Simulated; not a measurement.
# FeSi: single-point calculation

FeSi (P-6m2, 2 atoms in the cell), computed with DFT, PBE, plane waves, PAW (unnamed code).

The structure was made by a generator, so it may or may not be a known phase. The run did not end well. Figures and captions count atoms from 1; the log counts them from 0 in places.

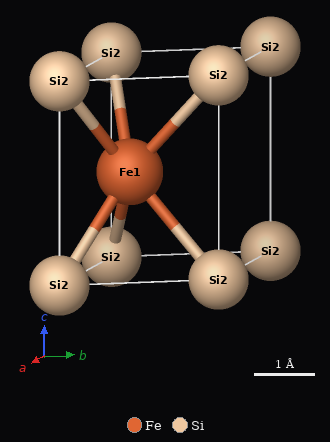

Figure 1. The structure as given in the input (ball-and-stick view of the cell of the calculation, seen slightly off an axis; atoms are numbered from 1 in the order of the input). An atom can appear more than once, as a periodic image. Near neighbours in the periodic cell (some may lie outside the picture): Fe has 6 Si at 2.36 Å; Si has 6 Fe at 2.36 Å.

### Outcome

```csv
quantity,value
outcome,stopped at the time limit
space group (tolerance 0.01 Å),P-6m2 (187)
hardware,"1 thread of Arm Neoverse V1, 24 GiB of memory available, shared host"
wall time,4.3 min
peak memory,2 GiB
```

Settings noted for this run: hamiltonian.pseudopotentials set to {"kind": "paw", "source": "jth"}; basis.ecutwfc removed. The run was cut off by its time limit, so the output is incomplete.

### The input
```yaml
crystal:
  lattice:
    - [2.735912885, 0.0, 0.0]
    - [-1.3679564425, 2.3693700609, 0.0]
    - [0.0, 0.0, 3.5049815577]
  atoms:
    - { symbol: Fe, position: [0.6666666667, 0.3333333333, 0.5], spin: 0.88 }
    - { symbol: Si, position: [0.0, 0.0, 0.0] }
kpoints:
  mp_grid: { grid: [24, 24, 16] }
hamiltonian:
  xc: pbe
  pseudopotentials: { kind: paw, source: jth }
scf:
  occupations: { method: gaussian, width: 0.1 }
output:
  forces: true
  eigenvalues: true
  stress: true
magnetization:
  spin_polarized: true
```

Launch command:
```bash
dft run input.yaml --threads 1 --pin off --max-ram 2560MiB --backend cpu --events-out ev --progress --plain --runs-dir out
```

### What the program printed
```
Warning: [file] the checks of this Fe dataset prove no rule for summing its radial tables, as where they were carried onto another mesh than they were made on, and Gregory's rule is taken, under which a leading mesh point left out moves its sums only by what lay on the interval it spanned. That does not make them correct, and they differ from Quantum ESPRESSO's on this file; a re-export a fraction of a mesh step off can move them. hamiltonian.pseudopotentials.radial_quadrature: simpson_from_first_knot sums it by `pw.x`'s rule; on a PAW file no value gives `pw.x`'s numbers. What more to know: hamiltonian.pseudopotentials.radial_quadrature, in the input reference
Warning: [file] the checks of this Si dataset prove no rule for summing its radial tables, as where they were carried onto another mesh than they were made on, and Gregory's rule is taken, under which a leading mesh point left out moves its sums only by what lay on the interval it spanned. That does not make them correct, and they differ from Quantum ESPRESSO's on this file; a re-export a fraction of a mesh step off can move them. hamiltonian.pseudopotentials.radial_quadrature: simpson_from_first_knot sums it by `pw.x`'s rule; on a PAW file no value gives `pw.x`'s numbers. What more to know: hamiltonian.pseudopotentials.radial_quadrature, in the input reference
Engine: dft, aarch64-unknown-linux-gnu
Pseudopotentials: kind: paw
Pseudopotential: Fe, paw, valence charge 16, recommended cutoff 1320 eV (normal), Fe.paw
Pseudopotential: Si, paw, valence charge 4, recommended cutoff 390 eV (normal), Si.paw
Functional definition: PBE
  parameter kappa = 0.804
  parameter beta = 0.06672455060314922
  exchange = pbe_x(kappa = kappa, mu = beta*pi^2/3)
  correlation = pbe_c(beta = beta)
Crystal: 2 atoms, lattice volume = 22.721 Å³
Basis set: ecut = 1320 eV, 2439 PW (Γ), exchange–correlation on 80×80×108 points (8 copies of the dense FFT grid, shifted against one another)
Bands: 15, of which v1, the nominal top of the filled ones, is band 10 counted from 1 (9 counted from 0)
Symmetry: 12 space group operations
Space group: P-6m2 (ITA 187), of the structure as read, at distance tolerance 2.8e-5 Å
Magnetic group: BNS 187.209 (UNI 1439), of the structure as read, at distance tolerance 2.8e-5 Å
k-points: 549 of 9216 (time reversal used)
Non-local potential: Fe, projectors of the file, l = 0: 2, l = 1: 2, l = 2: 2
Non-local potential: Si, projectors of the file, l = 0: 2, l = 1: 2
PAW form: soft (Blöchl's): semilocal exchange-correlation on the pseudo side does not see the compensation charge
PAW one-centre angular grid: Fe, 590 points (default); XC on 64 Gauss nodes
PAW one-centre angular grid: Si, 110 points (default); XC on 97 of its mesh's 825 points in the sphere
Initial density: superposition of atomic densities (chi_scale 0.1, normalization cell)
Starting moments: Σ|m| = 0.88 μB on 1 of 2 sites
Initial wavefunctions: pseudopotential atomic-orbital guess
Functional: x = pbe(κ = 0.804, μ = 0.2195149727645171), c = pbe(β = 0.06672455060314922)
SCF iter   1: F=—  HF=-5117.401175 eV  |F-HF|=—  |Δ(HF+E_count)|=         —  Δρ=9.89e-2 (↑9.89e-2 ↓4.84e-2)  dr2=4.24e0  dr2_m=1.98e-1  M=0.298 μB ∫|m|=0.339 μB  β_m=0.30  ethr=3.10e-3  ⟨swp⟩=8.6  Hψ=129104  notcnv=0
Mixer restart at iter 1: flushing history
preconditioner: auto → none  [metal: Δε(μ)=0.002 eV  Ē_g=9.060 eV  σ=0.100 eV  W_gap=0.01  n_scr=8 (ndim 8)  ℏωp=27.0 eV  f_vac=0.004  D(μ)=1.67/eV (n_scr^D=22)  sad-step TF]
SCF iter   2: F=—  HF=-5116.561041 eV  |F-HF|=—  |Δ(HF+E_count)|=   8.40e-1  Δρ=3.13e-2 (↑3.13e-2 ↓2.24e-2)  dr2=4.64e-1  dr2_m=2.60e-2  M=0.449 μB ∫|m|=0.500 μB  β_m=0.34  ethr=3.10e-3  ⟨swp⟩=2.2  Hψ=41020  notcnv=0  defer=593
SCF iter   3: F=—  HF=-5116.446839 eV  |F-HF|=—  |Δ(HF+E_count)|=   1.14e-1  Δρ=1.36e-2 (↑1.06e-2 ↓1.36e-2)  dr2=7.34e-2  dr2_m=5.61e-3  M=0.536 μB ∫|m|=0.600 μB  β_m=0.61  ethr=2.32e-3  ⟨swp⟩=2.0  Hψ=29203  notcnv=0  defer=599
SCF iter   4: F=—  HF=-5116.428181 eV  |F-HF|=—  |Δ(HF+E_count)|=   1.87e-2  Δρ=1.03e-2 (↑1.03e-2 ↓3.81e-3)  dr2=1.29e-2  dr2_m=9.66e-3  M=0.638 μB ∫|m|=0.727 μB  β_m=0.80  ethr=3.67e-4  ⟨swp⟩=2.9  Hψ=30549  notcnv=0  defer=604
SCF iter   5: F=—  HF=-5116.430808 eV  |F-HF|=—  |Δ(HF+E_count)|=   2.63e-3  Δρ=3.91e-3 (↑2.31e-3 ↓3.91e-3)  dr2=1.24e-3  dr2_m=1.98e-3  M=0.682 μB ∫|m|=0.784 μB  β_m=0.69  ethr=6.47e-5  ⟨swp⟩=2.5  Hψ=32473  notcnv=0  defer=603
SCF iter   6: F=—  HF=-5116.430640 eV  |F-HF|=—  |Δ(HF+E_count)|=   1.69e-4  Δρ=2.20e-3 (↑1.59e-3 ↓2.20e-3)  dr2=1.08e-4  dr2_m=7.41e-4  M=0.707 μB ∫|m|=0.816 μB  β_m=0.84  ethr=6.21e-6  ⟨swp⟩=2.2  Hψ=27488  notcnv=0  defer=597
SCF iter   7: F=—  HF=-5116.430725 eV  |F-HF|=—  |Δ(HF+E_count)|=   8.53e-5  Δρ=1.14e-3 (↑1.14e-3 ↓2.98e-4)  dr2=4.20e-4  dr2_m=8.17e-5  M=0.736 μB ∫|m|=0.854 μB  β_m=0.85  ethr=5.38e-7  ⟨swp⟩=3.6  Hψ=35564  notcnv=0  defer=593
SCF iter   8: F=—  HF=-5116.430802 eV  |F-HF|=—  |Δ(HF+E_count)|=   7.67e-5  Δρ=1.22e-4 (↑8.49e-5 ↓1.22e-4)  dr2=1.18e-5  dr2_m=1.95e-7  M=0.730 μB ∫|m|=0.846 μB  β_m=0.88  ethr=5.38e-7  ⟨swp⟩=2.2  Hψ=26462  notcnv=0  defer=587
SCF iter   9: F=—  HF=-5116.430807 eV  |F-HF|=—  |Δ(HF+E_count)|=   5.24e-6  Δρ=8.35e-6 (↑8.35e-6 ↓7.51e-6)  dr2=6.22e-9  dr2_m=1.02e-8  M=0.731 μB ∫|m|=0.847 μB  β_m=0.94  ethr=5.91e-8  ⟨swp⟩=3.4  Hψ=30439  notcnv=0  defer=583
SCF iter  10: F=—  HF=-5116.430807 eV  |F-HF|=—  |Δ(HF+E_count)|=   1.50e-7  Δρ=5.55e-6 (↑5.55e-6 ↓4.31e-6)  dr2=1.74e-9  dr2_m=4.73e-9  M=0.731 μB ∫|m|=0.847 μB  β_m=0.83  ethr=3.11e-11  ⟨swp⟩=5.0  Hψ=51631  notcnv=0  defer=583
```

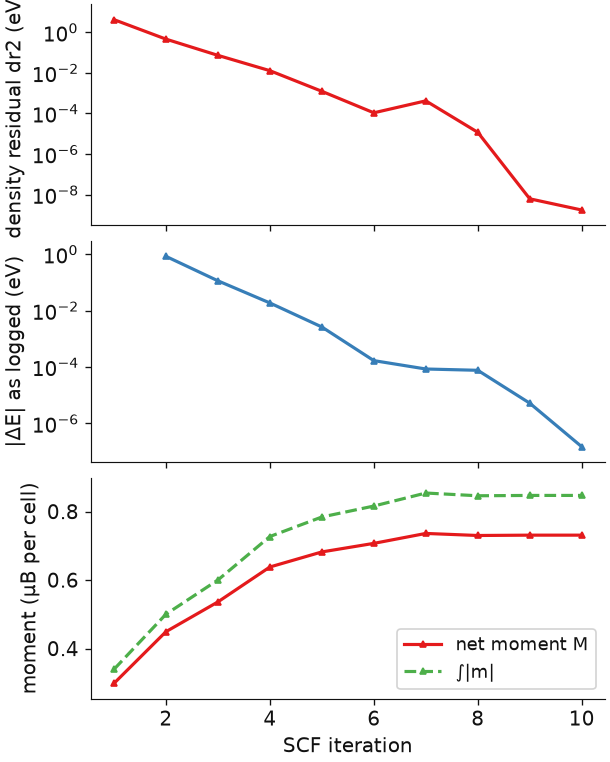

Figure 2. Convergence of the self-consistent field: density residual dr2, size of the energy change and magnetic moment against the SCF iteration. The run ended after 10 iterations. The net moment goes from 0.3 to 0.7 μB per cell.
